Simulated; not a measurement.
Run report: CdSe, band-structure calculation

CdSe (2 atoms in the cell), computed with DFT, PBE, PAW with the program's default frozen-core files, scalar-relativistic, no spin polarisation.

It belongs to a series of runs on one base structure; here: volume scaled by 0.85, PAW files. Figures and captions count atoms from 1; the log counts them from 0 in places.

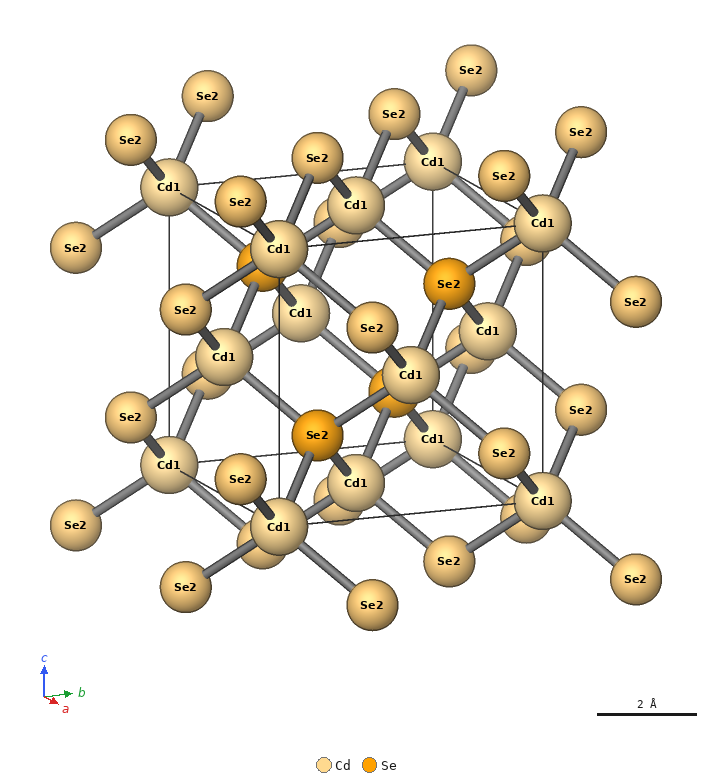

Figure 1. The structure (ball-and-stick view of the cell 4 times as large as that of the calculation, set on its symmetry axes, seen slightly off an axis; neighbours outside the cell are drawn fainter; atoms are numbered from 1 in the order of the input). Near neighbours in the crystal (not all of them lie inside the picture): Cd has 4 Se at 2.52 Å; Se has 4 Cd at 2.52 Å.

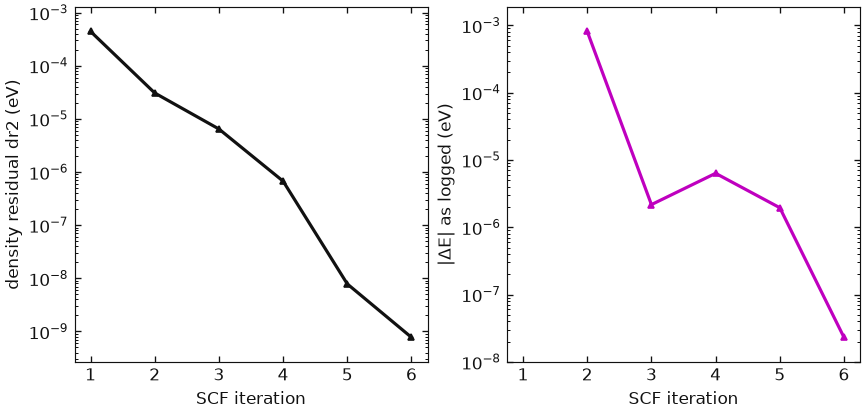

Figure 2. Convergence of the self-consistent field: density residual dr2 and size of the energy change against the SCF iteration. The residual falls at every step.

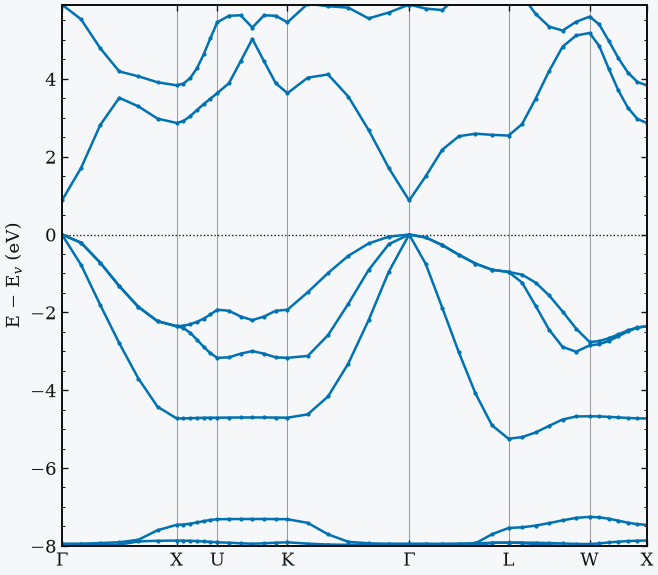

Figure 3. Band structure along Γ–X–U–K–Γ–L–W–X, with energies from the valence-band top. There is a gap of 0.87 eV on this path, direct, at Γ.

The input that produced these results follows, with the program's output.

Input
```yaml
crystal:
  lattice:
    - [0.0, 2.908370386, 2.908370386]
    - [2.908370386, 0.0, 2.908370386]
    - [2.908370386, 2.908370386, 0.0]
  atoms:
    - { symbol: Cd, position: [0.0, 0.0, 0.0] }
    - { symbol: Se, position: [0.25, 0.25, 0.25] }
kpoints:
  mp_grid: { grid: [8, 8, 8] }
  band_path:
    path:
      - [0.0, 0.0, 0.0]
      - [-0.5, -0.5, 0.0]
      - [-0.375, -0.375, 0.25]
      - [-0.375, 0.0, 0.375]
      - [0.0, 0.0, 0.0]
      - [0.0, 0.0, 0.5]
      - [-0.5, -0.25, 0.25]
      - [-0.5, -0.5, 0.0]
    npoints: 6
scf:
  occupations: { method: fermi_dirac, width: 0.03 }
hamiltonian:
  xc: pbe
  pseudopotentials: { kind: paw }
output:
  forces: true
  stress: true
  eigenvalues: true
  populations: true
```

Run as:
```bash
dft run input.yaml --threads 1 --pin off --max-ram 2048MiB --backend cpu --events-out ev --progress --plain --runs-dir out
```

Output
```
Engine: dft, x86_64-unknown-linux-gnu
Pseudopotentials: kind: paw
Pseudopotential: Cd, paw, valence charge 20, recommended cutoff 420 eV (normal), Cd.paw
Pseudopotential: Se, paw, valence charge 16, recommended cutoff 420 eV (normal), Se.paw
Functional definition: PBE
  parameter kappa = 0.804
  parameter beta = 0.06672455060314922
  exchange = pbe_x(kappa = kappa, mu = beta*pi^2/3)
  correlation = pbe_c(beta = beta)
Crystal: 2 atoms, lattice volume = 49.202 Å³
Basis set: ecut = 420 eV, 941 PW (Γ), exchange–correlation on 60×60×60 points (8 copies of the dense FFT grid, shifted against one another)
Bands: 22, of which v1, the nominal top of the filled ones, is band 18 counted from 1 (17 counted from 0)
Symmetry: 24 space group operations
Space group: F-43m (ITA 216), of the structure as read, at distance tolerance 3.7e-5 Å
k-points: 29 of 512 (time reversal used)
Non-local potential: Cd, projectors of the file, l = 0: 3, l = 1: 2, l = 2: 2, l = 3: 1
Non-local potential: Se, projectors of the file, l = 0: 2, l = 1: 2, l = 2: 3, l = 3: 1
PAW form: soft (Blöchl's): semilocal exchange-correlation on the pseudo side does not see the compensation charge
PAW one-centre angular grid: Cd, 590 points (default); XC on 64 Gauss nodes
PAW one-centre angular grid: Se, 590 points (default); XC on 64 Gauss nodes
Initial density: superposition of atomic densities (neutral atoms: chi_scale 0, normalization atom), corrected by the library's trained network
Initial wavefunctions: pseudopotential atomic-orbital guess
Functional: x = pbe(κ = 0.804, μ = 0.2195149727645171), c = pbe(β = 0.06672455060314922)
SCF iter   1: F=—  HF=-13724.441560 eV  |F-HF|=—  |Δ(HF+E_count)|=         —  Δρ=7.61e-4  dr2=4.42e-4  ethr=1.77e-3  ⟨swp⟩=5.9  Hψ=2779  notcnv=0
preconditioner: auto → none  [insulator: Δε(μ)=0.869 eV  Ē_g=12.794 eV  σ=0.030 eV  W_gap=1.00  n_scr=14 (ndim 8)  ℏωp=22.5 eV  f_vac=0.167  D(μ)=0.00/eV (n_scr^D=0)  ε∞_Penn≈4.1]
SCF iter   2: F=—  HF=-13724.442373 eV  |F-HF|=—  |Δ(HF+E_count)|=   8.13e-4  Δρ=2.87e-4  dr2=3.07e-5  ethr=1.23e-6  ⟨swp⟩=2.6  Hψ=1343  notcnv=0
SCF iter   3: F=—  HF=-13724.442375 eV  |F-HF|=—  |Δ(HF+E_count)|=   2.17e-6  Δρ=1.35e-4  dr2=6.45e-6  ethr=8.53e-8  ⟨swp⟩=2.0  Hψ=1145  notcnv=0
SCF iter   4: F=—  HF=-13724.442381 eV  |F-HF|=—  |Δ(HF+E_count)|=   6.33e-6  Δρ=4.72e-5  dr2=6.73e-7  ethr=1.79e-8  ⟨swp⟩=2.0  Hψ=882  notcnv=0
iter 5 did not close the SCF: its close was put off for the readings that it lacked (scf_convergence_deferred on its scf_iter line)
SCF iter   5: F=-13724.442383 eV  HF=-13724.442383 eV  |F-HF|=2.04e-8  |Δ(HF+E_count)|=   1.95e-6  Δρ=4.46e-6  dr2=7.84e-9  ethr=1.87e-9  ⟨swp⟩=2.0  Hψ=899  notcnv=0
SCF iter   6: F=-13724.442383 eV  HF=-13724.442383 eV  |F-HF|=1.62e-9  |Δ(HF+E_count)|=   2.31e-8  Δρ=1.73e-6  dr2=7.75e-10  ethr=2.18e-11  ⟨swp⟩=2.0  Hψ=2073  notcnv=0
SCF 1 converged in 6 iterations: F = -13724.442383 eV  dr2 = 7.75e-10
  greatest PAW one-centre occupation: 1.000 electrons in one spin orbital (limit 2), on the Cd atom at site 0 (counted from 0), in its partial waves of l = 0
NSCF: frozen V_eff on 43 k-points
SCF converged after 6 iterations
Free energy (F): -13724.442383 eV
Harris-Foulkes:  -13724.442383 eV  (|F-HF|=1.62e-9)
Internal energy: -13724.442383 eV  (E = F + TS)
E sigma→0 (E₀):  -13724.442383 eV
Fermi energy:    10.034390 eV
--- Per-component energies (eV) ---
  E_band       = -828.882961
  E_kinetic    = 627.665434
  E_local      = -6056.987604  (includes V_loc(G=0)·N_el)
  E_nonlocal   = -562.936185
  E_hartree    = 2902.686488
  E_xc         = -283.078119
  E_vxc        = -322.706606  (∫ρ·V_xc dr)
  E_paw        = -5993.695360  (= ΣΔE_a)
  E_vpaw       = -319.290815  (= ΣTr[D̂ρ^β])
  E_aug_tail   = -0.000575  (compensation charges beyond the density's cutoff)
  E_ewald      = -4358.096462
  E_smearing   = -0.000000  (= −TS)
  E_closure    = 0.000000  (closes the sum)
  Σ components = -13724.442383   (vs F -13724.442383, Δ=0.00e0)
--- Forces (eV/Å), atoms counted from 1 ---
  atom   1  Cd     0.00000000    -0.00000000     0.00000000
  atom   2  Se    -0.00000000     0.00000000     0.00000000
  max |Σ_I F_I| component: 4.63e-17 eV/Å
--- Stress (GPa, compression-positive) ---
       13.205439      -0.000000      -0.000000
       -0.000000      13.205439       0.000000
       -0.000000       0.000000      13.205439
  P = ⅓ Tr σ = 13.2054 GPa (132.054 kbar)
--- Band table (eV; the first three rows and the last of 29) ---
  k-point 0: bands = ["-92.3933", "-53.4673", "-53.4673", "-53.4673", "-37.4040", "-37.4040", "-37.4040", "-37.3982", "-37.3982", "-3.8701", "1.0885", "1.0885", "1.0885", "1.6295", "1.6295", "9.5801", "9.5801", "9.5801", "10.4550", "15.4899", "15.4899", "15.4899"]
  k-point 1: bands = ["-92.3933", "-53.4674", "-53.4673", "-53.4673", "-37.4040", "-37.4040", "-37.4040", "-37.3982", "-37.3982", "-3.7977", "1.1129", "1.1129", "1.1414", "1.6277", "1.6277", "8.2716", "9.4168", "9.4168", "11.4516", "15.3291", "15.7322", "15.7322"]
  k-point 2: bands = ["-92.3933", "-53.4676", "-53.4673", "-53.4673", "-37.4041", "-37.4039", "-37.4039", "-37.3982", "-37.3982", "-3.6199", "1.1662", "1.1662", "1.3396", "1.6316", "1.6316", "6.5528", "9.0608", "9.0608", "12.1052", "15.7289", "16.0900", "16.0900"]
  k-point 28: bands = ["-92.3933", "-53.4678", "-53.4677", "-53.4675", "-37.4042", "-37.4041", "-37.4039", "-37.3982", "-37.3981", "-3.2073", "1.3330", "1.3723", "1.5809", "1.6252", "2.3251", "4.9102", "6.7316", "6.8164", "14.7591", "15.1797", "16.2844", "17.1566"]
--- Löwdin populations: 2 sites ---
  site symbol       q [e]
     0     Cd     18.7279
     1     Se     17.0654
  spilling = 0.005741 (of n_electrons = 36.000000)
```

File populations.tsv
```
# site	symbol	l	j	q
# orbitals = lowdin
# n_electrons = 36.000000
# spilling = 0.005741
0	Cd	0_4S	-	1.995002
0	Cd	0_5S	-	0.760651
0	Cd	1_4P	-	5.998838
0	Cd	2_4D	-	9.973373
1	Se	0_4S	-	1.879257
1	Se	1_4P	-	5.186307
1	Se	2_3D	-	9.999878
```

Results in brief

- outcome: converged
- space group (tolerance 0.01 Å): F-43m (216)
- electrons treated: 36
- free energy: −13724.4424 eV
- Fermi energy: 10.034 eV
- pressure: 13.21 GPa
- electronic character: gap of 0.87 eV
- largest force (length of the vector): under 0.001 eV/Å
- hardware: 1 thread of Intel Xeon @ 2.50GHz (Skylake/Cascade Lake), 64 GiB of memory available, shared host
- wall time: 4.3 s
- peak memory: 0.39 GiB

The cell is under a pressure of 13.2 GPa at this level, so it is not at its volume of zero pressure.
